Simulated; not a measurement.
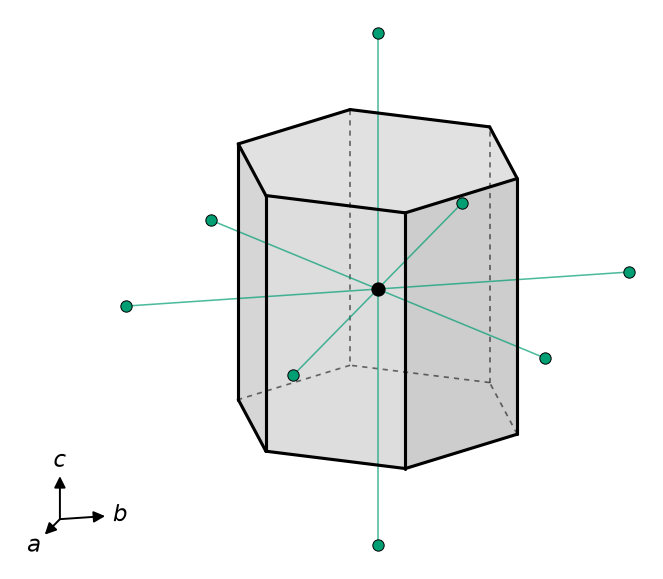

The Wigner–Seitz cell of the crystal's lattice, with lines to the lattice points that define its faces. Crystal: Ge, the geometry relaxed with DFT PBE, scalar-relativistic, plane waves, PAW; the starting structure was generated, so it need not be a known form of this composition. All values are computed from the atomic coordinates in the standard setting (tolerance 0.002 Å).

a = 4.127 Å, b = 4.127 Å, c = 4.413 Å, α = 90.00°, β = 90.00°, γ = 120.00°; lattice centring P.

Which of Fedorov's five parallelohedra is it?

A hexagonal prism: 8 faces (6 with 4 edges, 2 with 6 edges), 18 edges, 12 vertices. Its volume is that of the primitive cell, 65.1 Å³.

Which lattice vectors do the faces bisect?

```csv
example,length (Å),faces,edges of each,area (Å²)
a + b,4.13,6,4,10.5
c,4.41,2,6,14.8
```

Run time: the PBE cell relaxation behind this (3 atoms in its input) needed 55 s on one thread of Intel Xeon at 2.7 GHz, with a peak memory of 0.5 GiB. The host was shared, so the time is rough. The program was a development build.
